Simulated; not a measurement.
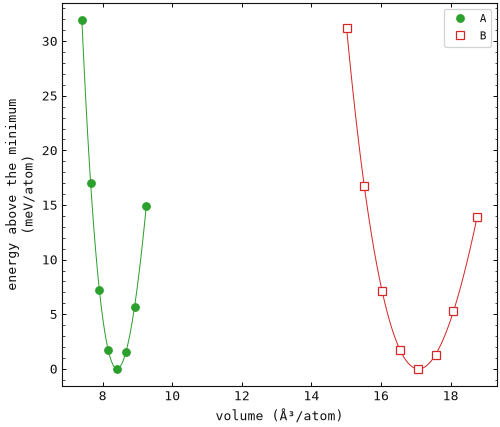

The figure compares two calculations of the energy above the minimum against volume, each curve from its own zero. The first is for LiF, space group Fm-3m (No. 225) (cell built by us, not taken from a database).

The cell holds 2 atoms.

Computed with an electronic-structure code: third-order Birch-Murnaghan fit to density functional energies at scaled volumes of the given relaxed cell, shape and atoms relaxed at each volume (as far as symmetry leaves them free); energies count from the fitted minimum; plane waves with PAW datasets, Γ-centred k mesh. Level: PBE, no spin polarisation.

- wave cutoff: 420 eV
- k mesh: 10×10×10
- occupations: Gaussian
- smearing width: 0.02 eV

In the second, F is replaced by Cl on all its sites, which gives LiCl in the same structure. The second calculation uses k mesh 8×8×8.

Q: Which of A and B is the second calculation, and what did the change do?

A: B. The equilibrium volume rises from 8.41 to 17.08 Å³/atom (+103 %) and the bulk modulus falls from 67.3 to 31.8 GPa (−53 %).

V0 and the bulk modulus come from third-order Birch–Murnaghan fits.

Wall-clock times with 2 atoms in the input, where recorded: PBE single point (14 runs), 0.68 to 0.89 s each; PBE cell relaxation (2 runs), 1.6 to 1.7 s each. They ran on one thread of Arm Neoverse V1. Each time covers all that its run computed. The hosts were shared, so the times are rough. The program was a development build.
